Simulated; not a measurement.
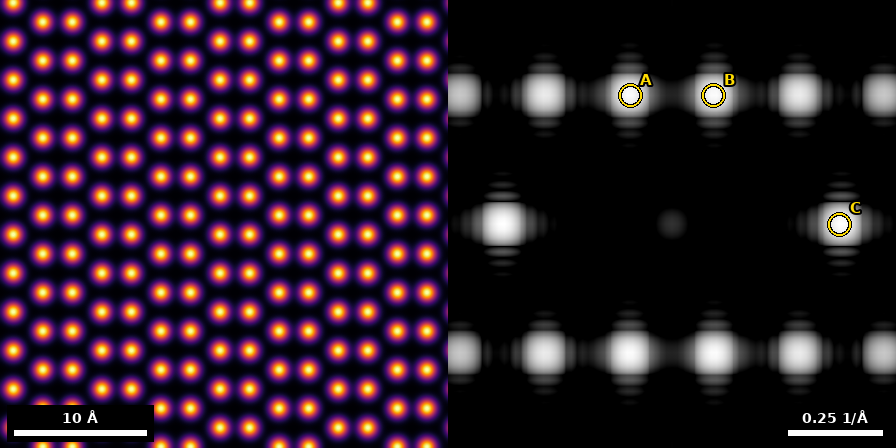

HAADF-like image of Te (I4_1/amd, No. 141) along [111]. Simulation: incoherent imaging, intensity Z^1.7 per atom, probe width 1.04 Å, thin sample. The display is stretched by a gamma of 0.8; percentages refer to the linear signal. Model: the geometry relaxed with DFT PBEsol, scalar-relativistic, plane waves, PAW; the starting structure was generated, so it need not be a known form of this composition.

The right panel is the modulus of the image's Fourier transform on a logarithmic scale.

a = 6.306 Å, b = 6.306 Å, c = 3.085 Å, α = 90.00°, β = 90.00°, γ = 90.00°

Question: Index the marked spots and give their plane spacings (the zone axis points at the viewer; indices equivalent by symmetry, or all signs reversed, are as good).

Answer: A: (0 1 -1), d = 2.77 Å; B: (1 0 -1), d = 2.77 Å; C: (2 -2 0), d = 2.23 Å. A and B enclose 36°, and every spot obeys the zone law hu + kv + lw = 0 for [111].

Time and hardware: the PBEsol cell relaxation behind this (2 atoms in its input) needed 3.8 min on one thread (processor not recorded). The program was a development build.
